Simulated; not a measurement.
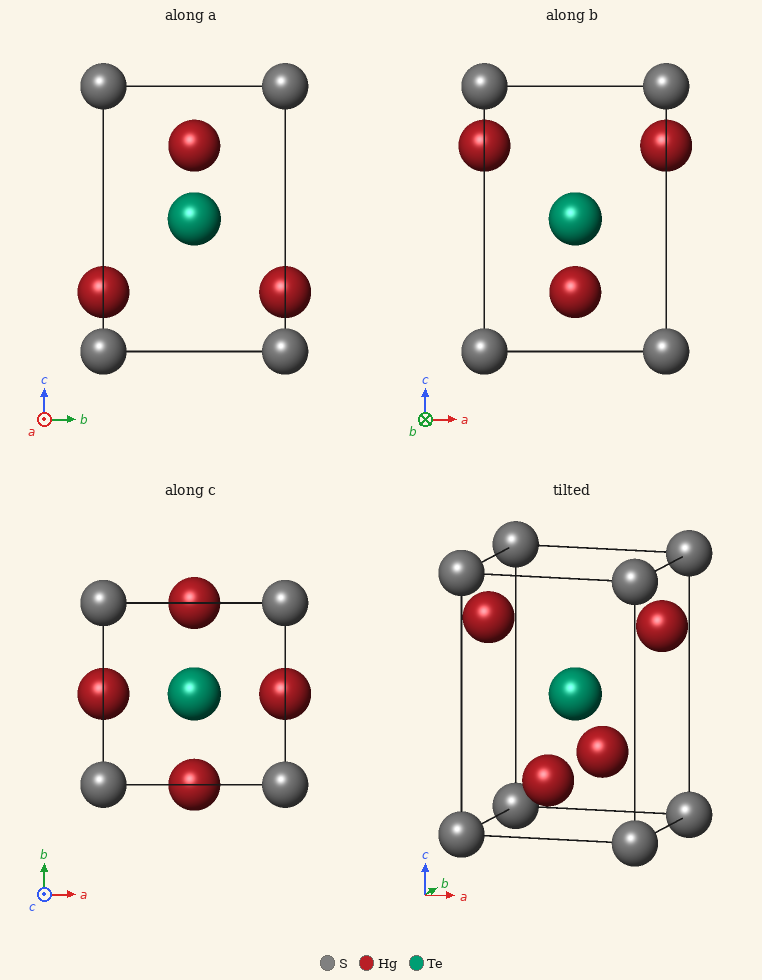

A spheres-only rendering, viewed along the a axis, along the b axis, along the c axis and slightly off an axis. The wireframe shows the conventional unit cell.

Lattice parameters: a = 4.4330 Å, b = 4.4330 Å, c = 6.4694 Å, α = 90.000°, β = 90.000°, γ = 90.000°.

Set out the cell and atoms as a CIF in P1 with every atom of the cell, with free fractional coordinates to two decimals.

```cif
data_structure
_symmetry_space_group_name_H-M 'P 1'
_symmetry_Int_Tables_number 1
_cell_length_a 4.4330
_cell_length_b 4.4330
_cell_length_c 6.4694
_cell_angle_alpha 90.000
_cell_angle_beta 90.000
_cell_angle_gamma 90.000
_cell_volume 127.13
loop_
_atom_site_label
_atom_site_type_symbol
_atom_site_fract_x
_atom_site_fract_y
_atom_site_fract_z
_atom_site_occupancy
S1 S 0.00 0.00 0.00 1
Hg1 Hg 0.00 0.50 0.78 1
Te1 Te 0.50 0.50 0.50 1
Hg2 Hg 0.50 0.00 0.22 1
```

Starting structure: a structure type filled with these elements by a generator (whether the compound takes this form wasn't checked). The cell was then strained or its atoms displaced on purpose. The program was used for an electronic-structure calculation on it.

The PBE single point behind this (4 atoms in its input) took 3.5 s of wall time on 4 threads (processor not recorded). The program was a development build.
